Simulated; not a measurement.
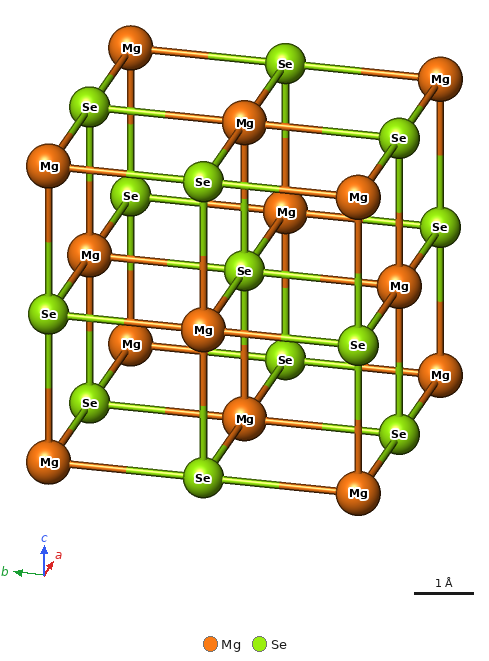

Normal modes of crystalline MgSe (a generated structure) at a fixed volume, space group Fm-3m (No. 225), at the zone centre. Style: ball-and-stick. Shown: the conventional cell (4 times the calculation's cell), from a free direction. Lengths and directions refer to the drawn axes.

Method: DFT LDA, scalar-relativistic, plane waves, PAW.

Input file:
```yaml
crystal:
  lattice:
    - [0.0, 2.7214, 2.7214]
    - [2.7214, 0.0, 2.7214]
    - [2.7214, 2.7214, 0.0]
  atoms:
    - { symbol: Mg, position: [0.0, 0.0, 0.0] }
    - { symbol: Se, position: [0.5, 0.5, 0.5] }
basis:
  ecutwfc: 420
kpoints:
  mp_grid: { grid: [8, 8, 8] }
hamiltonian:
  xc: lda
scf:
  occupations: { method: fixed }
output:
  eigenvalues: true
phonons:
  method: dfpt
  dielectric: true
  rigid_motions: translations
  eigenvectors: true
```

Launched with:
```bash
dft run input.yaml --threads 1 --pin off --max-ram 1228MiB --backend cpu --events-out ev --progress --plain --runs-dir out
```

Frequencies are those without the non-analytic (LO–TO) term.

### List the optical modes.

The calculation's cell holds 2 atoms, so there are 3 optical modes, in 1 level. The optical modes span T₁u. No level is unstable.

```json
{"level": "1", "symmetry": "T₁u", "frequency (cm⁻¹)": "180", "activity": "infrared-active"}
```

The modes drawn as arrows (one member of each degenerate set):

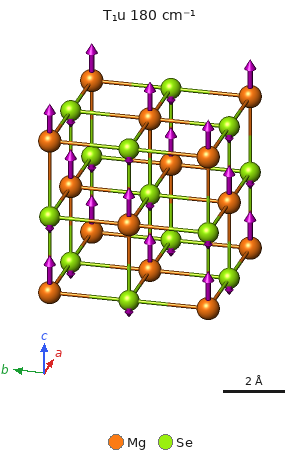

Timing: the LDA phonon run behind this took 81 s of wall time on one thread (processor not recorded). The program was a development build.
